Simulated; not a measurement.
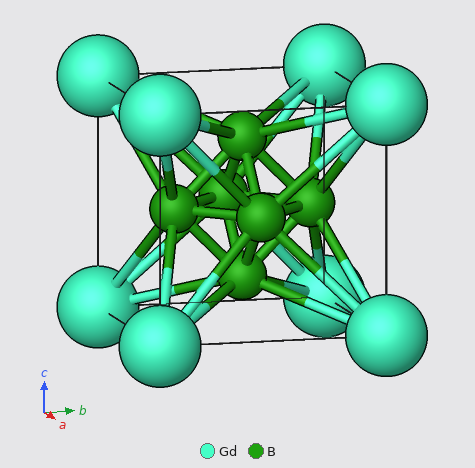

The figure gives a ball-and-stick picture of the atoms, viewed slightly off an axis. Atoms at the boundary of the conventional unit cell (the box) are drawn once for each face, edge or corner they touch.

GdB6, CaB₆ type, space group Pm-3m (No. 221), a = 4.113 Å, b = 4.113 Å, c = 4.113 Å, α = 90.00°, β = 90.00°, γ = 90.00°. The initial geometry was a structure type known for this compound. Earlier steps of the study may have refined or changed the cell and positions. The program was used for an electronic-structure calculation on it.

This one geometry was computed with an electronic-structure code (DFT, plane waves, PAW) at four levels of theory: LDA, PBE with spin-orbit coupling, r2SCAN and PBEsol.

> Which level gives the highest pressure at this volume, and what does that say about its equilibrium volume?

Highest: PBE with spin-orbit coupling (0.0 GPa), which points to the largest equilibrium volume. Lowest, with the smallest volume: LDA (-7.7 GPa). Levels within 0.5 GPa of each other can't be told apart.

> How does the band gap change with the level of theory?

All levels give a metal.

> Collect the results in a table.

| level | cutoff (eV) | k-mesh of the run's cell | gap (eV) | pressure (GPa) | absolute moment (μB/atom) |
| --- | --- | --- | --- | --- | --- |
| LDA | 420 | 8×8×8 | metal | -7.7 | 0.97 |
| PBE with spin-orbit coupling | 420 | 8×8×8 | metal | 0.0 | 0.97 |
| r2SCAN | 500 | 8×8×8 | metal | -1.8 | 1.01 |
| PBEsol | 420 | 8×8×8 | metal | -3.2 | 0.98 |

Gaps are taken on the k-mesh, the band path or extra points of each run.

Wall time of the runs with 7 atoms in the input: PBEsol single point, 1.5 s; LDA single point, 1.9 s; r2SCAN single point, 4.3 s; PBE single point with spin-orbit coupling, 25 s. They ran on 4 threads of Intel Xeon 6975P-C (Granite Rapids). Launch command: `dft run input.yaml --threads 4 --pin off --max-ram 8192MiB --backend cpu --events-out ev --progress --plain --runs-dir out`. This isn't a like-for-like benchmark. The hosts were shared, so the times are rough. The program was a development build.
